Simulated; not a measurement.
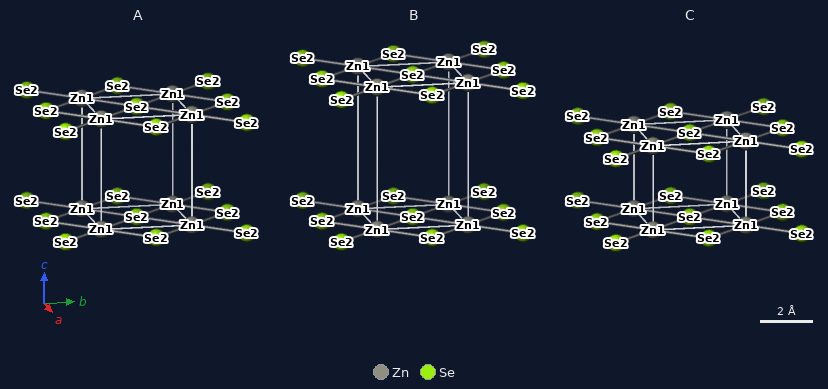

3 geometries from one relaxation of a crystal of ZnSe (a generated structure, set up in Cmmm), in shuffled order. The picture is a ball-and-stick view of the cell of the calculation, seen slightly off an axis.

The calculation used DFT PBE, scalar-relativistic, plane waves, PAW. Set-up: plane-wave cutoff 420 eV; k-point mesh 16 × 16 × 16; occupations gaussian; smearing width 0.1 eV; no spin polarisation; cell and atoms relaxed; force threshold 0.01 eV/Å; at most 80 steps.

> Order the frames from highest to lowest energy.

C, A, B. They are steps 0, 10, 25, at +0.192 eV per cell of the calculation, +30.7 meV per cell of the calculation relative to the last. After 21 accepted moves (25 points after the start) the energy has fallen by 0.192 eV per cell of the calculation. All forces vanish by symmetry, so only the cell relaxes. The pressure goes from 0.39 to 0.00 GPa. At 4 points the geometry stayed and the basis and grid were re-selected for the new cell (energy shift of 24.3 meV per cell of the calculation at most each time). The atoms keep their places relative to the cell (all moves are under 0.005 Å). The volume changes by +60.6 %, with a = b 3.666 → 3.573 Å (−2.5 %), c 3.331 → 5.628 Å (+69.0 %), γ 91.0° → 90.0°. Near-neighbour distances that change, for instance: Se2–Se2 3.331 → 5.628 Å, Zn1–Se2 2.615 → 2.527 Å, Zn1–Se2 (another image) 2.569 → 2.527 Å. The space group (tolerance 0.01 Å) goes from Cmmm (No. 65) to P4/mmm (No. 123).

Limits of the set-up: layers or molecules are held without a dispersion correction, so any spacing between them is unreliable.

Cost: the PBE cell relaxation behind this (2 atoms in its input) took 16 min of wall time on one thread of Arm Neoverse V1, with a peak memory of 0.99 GiB. The command was `dft run input.yaml --threads 1 --pin off --max-ram 2560MiB --backend cpu --events-out ev --progress --plain --runs-dir out`. The host was shared with other jobs. The program was a development build.
